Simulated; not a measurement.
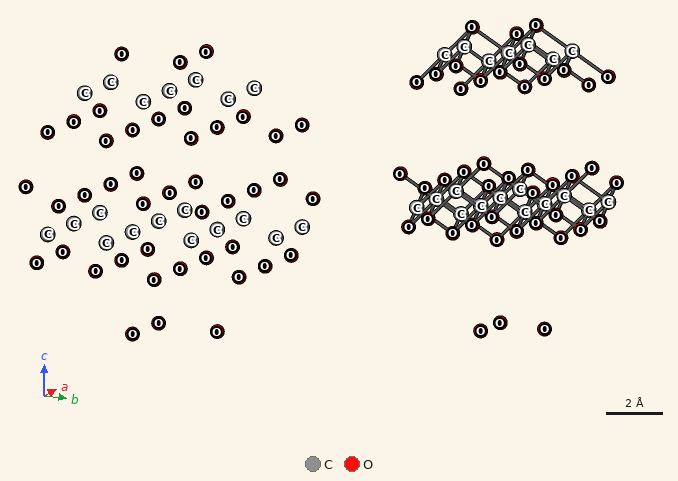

Two geometries of crystalline CO2 (built on the PbI2-166 type type), drawn at one scale. One is the start of a relaxation, the other its converged end. Style: ball-and-stick. Shown: the atoms within 5.8 Å of the atom that moves most (axes of the conventional cell (3 times the calculation's cell)), from a free direction. Lengths and directions refer to the drawn axes.

Theory: DFT, PBEsol, plane waves, PAW. (plane-wave cutoff 420 eV; k-point mesh 8 × 8 × 8; occupations fermi dirac; smearing width 0.03 eV; no spin polarisation; cell and atoms relaxed; force threshold 0.01 eV/Å; at most 120 steps)

> Which geometry has the lower energy?

The right one is the relaxed one. Over 20 accepted moves (28 points after the start) the energy falls by 2450 meV per atom. Largest force component: 3.8 eV/Å at the start, 0.00043 eV/Å at the end. Pressure: −39.30 GPa at the start and 0.01 GPa at the end. The SCF was repeated 8 times at an unchanged geometry on a basis and grid sized afresh for the cell, which shifted the energy by 3.2 meV per atom at most. The largest moves relative to the cell, 0.50 Å, are those of O atoms. C stays in place. The volume changes by −38.1 %, with a = b 3.114 → 2.345 Å (−24.7 %), c 14.836 → 16.202 Å (+9.2 %). Among the contacts that change: C–O 2.193 → 1.612 Å. New near contacts form: C–O (2.19 → 1.61 Å). The space group stays R-3m (No. 166). Cost: 20 s on 2 threads of Arm Neoverse V2, on a shared host, peak memory 0.32 GiB.
